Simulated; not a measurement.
TmN (space group Pm-3m, No. 221). Coordinates: the input geometry of an electronic-structure calculation (not necessarily at equilibrium); the starting structure was generated, so it need not be a known form of this composition.

```xyz
2
Lattice="2.9048 0.0000 0.0000 0.0000 2.9048 0.0000 0.0000 0.0000 2.9048" Properties=species:S:1:pos:R:3 pbc="T T T"
Tm    0.0000    0.0000    0.0000
N     1.4524    1.4524    1.4524
```

Bonds are taken as N–Tm below 2.8 Å. Simplification: prune 0- and 1-connected atoms, fold 2-connected ones into links.

Derive the underlying net.

The result is a uninodal 8-connected, three-periodic net: Tm and N are 8-connected nodes. It is the bcu net, known from CsCl and the body-centred cubic metals. It is a single net, without interpenetration.

```
    node  links  point symbol               coordination sequence
Tm and N      8        4²⁴·6⁴  8 26 56 98 152 218 296 386 488 602
```

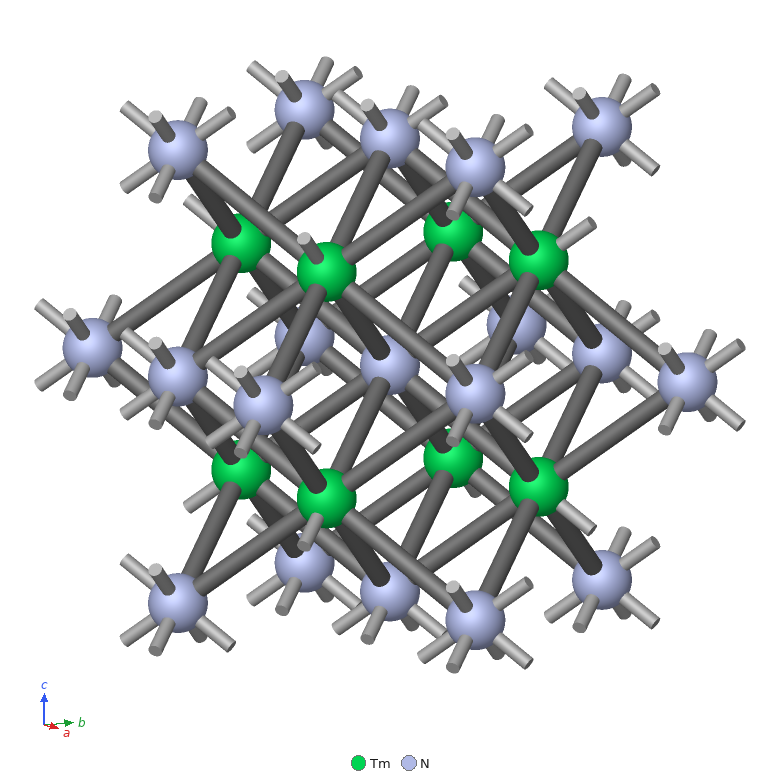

Nodes are coloured by element. Short stubs are edges that leave the cut-out.

Timing: the PBEsol single point behind this (2 atoms in its input) took 8.1 s (wall time) on 4 threads (processor not recorded). The program was a development build.
